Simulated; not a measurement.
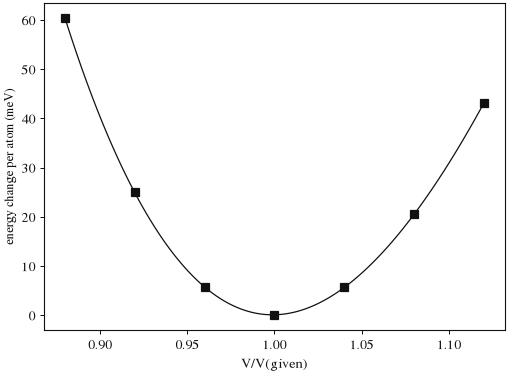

The plot gives the computed energy change per atom against V/V(given).

Computed with an electronic-structure code: plane-wave DFT, scalar-relativistic PAW made under PBE with cores redone for the functional, no dispersion; the given relaxed cell is scaled uniformly, energy at zero smearing counts from the unscaled cell, pressure at the given Fermi-Dirac smearing is positive in compression. Level: PBE, no spin polarisation.

### For which of these solids was it computed?
A. Yb, Pm-3m (No. 221), 38.9 Å³/atom
B. Bi, R-3m (No. 166), 36.8 Å³/atom
C. C, Fm-3m (No. 225), 7.3 Å³/atom

C, C: energy change per atom from 0.00 meV to 60.39 meV, V0 7.314 Å³/atom, B0 153 GPa. The others give: Yb, energy change per atom from 0.00 meV to 19.38 meV, V0 38.41 Å³/atom, B0 11 GPa; Bi, energy change per atom from 0.00 meV to 90.91 meV, V0 36.86 Å³/atom, B0 42.6 GPa.

For Bi, limits of the calculation: bonds stretch with the cell, so the curve is stiffer than the relaxed crystal.

Cost: 21 timed runs behind this (PBE equation of state) took 1.3 to 31 s of wall time each (median 3.3 s), on one thread (processor not recorded). The program was a development build.
